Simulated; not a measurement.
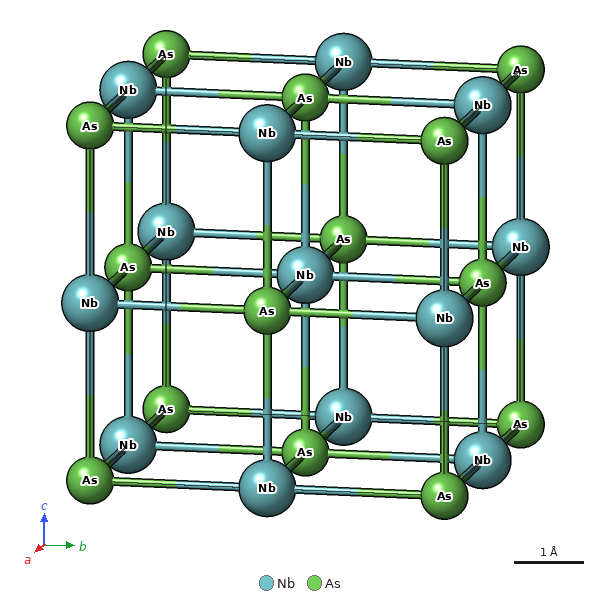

The structure above is drawn in ball-and-stick style and viewed slightly off an axis. One conventional unit cell is outlined, and atoms on its boundary appear in each equivalent place. Cell: a = 5.26 Å, b = 5.26 Å, c = 5.26 Å, α = 90.00°, β = 90.00°, γ = 90.00°.

Starting structure: a structure type filled with these elements by a generator (whether the compound takes this form wasn't checked). Earlier steps of the study, as a rule a relaxation of our own, may have changed the cell and positions, so they can lie some per cent off the listed ones. It went into a calculation with the program.

### What structure is drawn here?

The stoichiometry is NbAs. It is face-centred cubic, space group Fm-3m (No. 225). In terms of structure types, this is rock salt (NaCl type). Counting shared atoms by their share gives 4 Nb, 4 As, or 8 atoms. Around each Nb lie six As in an octahedral arrangement at about 2.6 Å. Each As atom has six Nb in an octahedral arrangement at about 2.6 Å around it. The bonds build a three-dimensional framework.

Level of theory and settings: DFT r2SCAN, scalar-relativistic, plane waves, PAW, a plane-wave cutoff of 500 eV, k-points about 0.17 Å⁻¹ apart, Gaussian smearing of 0.05 eV, no spin polarisation.

### Is the electronic structure metallic or gapped?

No gap: in this calculation bands cross the Fermi level.

### List the Bader charges.

Nb +1.28 e; As -1.28 e.

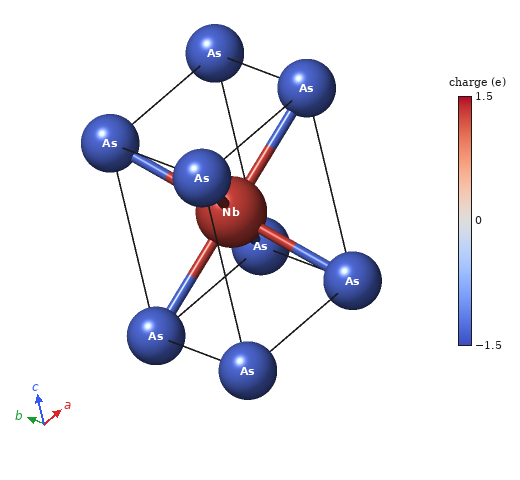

The atoms coloured by those charges. The run's cell of 2 atoms is drawn, so axes and origin can differ from the first picture.

### Does this geometry sit at a stationary point of the energy?

Yes. All forces vanish to within 0.01 eV/Å. The pressure is 0.0 GPa, close to zero.

Time and hardware: the r2SCAN single point behind this (2 atoms in its input) took 18 s (wall time) on 2 threads of Arm Neoverse V2, with a peak memory of 0.48 GiB. The command was `dft run input.yaml --threads 2 --pin off --max-ram 2662MiB --backend cpu --events-out ev --progress --plain --runs-dir out`. The host was shared, and the program was a development build.
